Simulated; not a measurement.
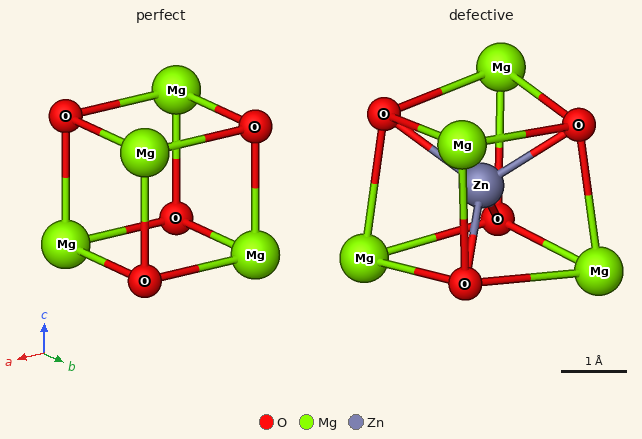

Left: perfect MgO. Right: the same region with one point defect, after relaxing the atoms in a supercell of 64 sites. A ball-and-stick model of the atoms within 3.3 Å of one point, seen from a free direction.

The calculation used DFT, PBEsol, PAW, plane waves. Settings: plane-wave cutoff 420 eV; k-point mesh 1 × 1 × 1; mesh shifted by (0.25, 0.25, 0.25); no spin polarisation. Fermi-Dirac smearing of 0.01 eV. A uniform background neutralises the charged cell. The axes drawn are those of the host's conventional cell.

What kind of defect was made?

Answer. An extra zinc atom is put between the host's atoms (an interstitial).

The charge state of the cell is +2.

How does the lattice respond?

Answer. The Zn atom starts at a place that has, in the undisturbed host, about 4 Mg at 1.82 to 1.83 Å, 4 O at 1.82 to 1.83 Å around it and ends with 4 O at 1.88 Å. Of the host's atoms, a magnesium atom moves furthest from its site, by 0.43 Å.

Limits of the set-up: the periodic images lie only 8.4 Å apart, so the values are limited by the cell's size; the cell is charged, on a uniform background, and energies carry no finite-size correction.

Timing: the PBEsol relaxation behind this (65 atoms in its input) took 5.7 s on one NVIDIA GB300 GPU, with 8 threads of Arm Neoverse V2. Launch command: `dft run in.yaml --threads 8 --pin off --max-ram 118750MiB --runs-dir r --events-out ev --progress --plain --backend cuda --devices 0,`. The machine was shared, and the program was a development build.
